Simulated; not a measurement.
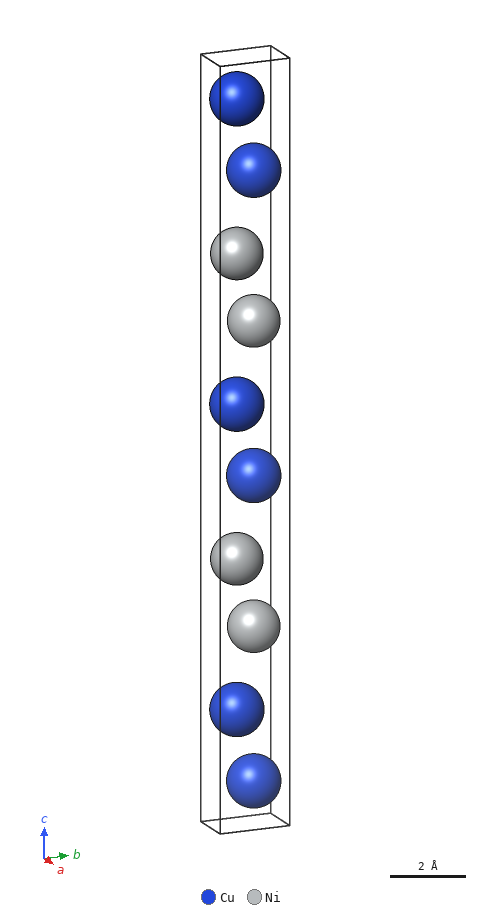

View slightly off an axis, drawn as a spheres-only model. The lines enclose the conventional unit cell; boundary atoms appear with their images. Cell: a = 2.52 Å, b = 2.52 Å, c = 20.85 Å, α = 90.00°, β = 90.00°, γ = 120.00°.

The structure was taken from a structure type filled with these elements by a generator (whether the compound takes this form wasn't checked). Earlier steps of the study, as a rule a relaxation of our own, may have changed the cell and positions, so they can lie some per cent off the listed ones. It went into a calculation with the program.

Q: Caption:

A: It has the composition Cu₃Ni₂. It takes space group P-3m1 (No. 164) on a primitive hexagonal lattice. The cell has 10 atoms, namely 6 Cu, 4 Ni. The Ni atoms are each bonded to nine Ni and three Cu in an anticuboctahedral arrangement (about 2.5 Å to Ni, 2.5 Å to Cu). Cu takes three kinds of site: 2d with nine Cu and three Ni in an anticuboctahedral arrangement (about 2.5 to 2.6 Å to Cu, 2.5 Å to Ni); 2d with twelve Cu in an anticuboctahedral arrangement at about 2.5 to 2.6 Å; 2d with nine Cu and three Ni in an anticuboctahedral arrangement (about 2.5 to 2.6 Å to Cu, 2.5 Å to Ni).

Run with DFT PBE, scalar-relativistic, plane waves, PAW and these settings: 420 eV cutoff, an 18×18×2 k-point grid, Gaussian smearing of 0.1 eV, no spin polarisation (a spin-restricted run, not always the ground state).

Q: Does it come out as a metal, or with a gap?

A: No gap: in this calculation bands cross the Fermi level.

Q: State the Bader charges by element.

A: Cu +0.02 e; Ni -0.02 e.

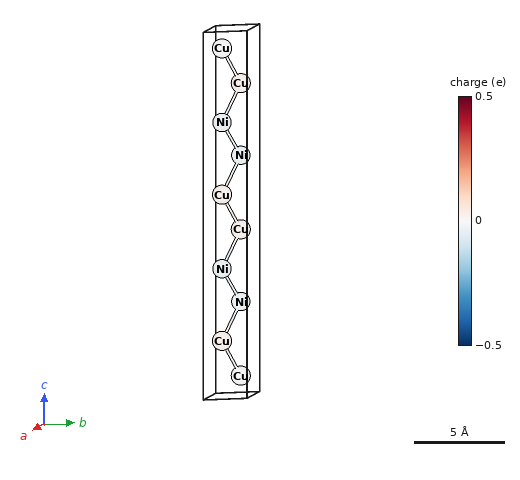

The atoms coloured by those charges. The run's cell of 10 atoms is drawn.

Q: Are forces and stress small enough to call this relaxed?

A: Yes. The largest force is 0.01 eV/Å. The pressure is 0.0 GPa, close to zero.

Time and hardware: the PBE single point behind this (10 atoms in its input) took 93 s of wall time on 4 threads of Intel Xeon Platinum 8259CL (Skylake/Cascade Lake), with a peak memory of 1.6 GiB. Command: `dft run input.yaml --threads 4 --pin off --max-ram 8192MiB --backend cpu --events-out ev --progress --plain --runs-dir out`. The host was shared with other jobs. The program was a development build.
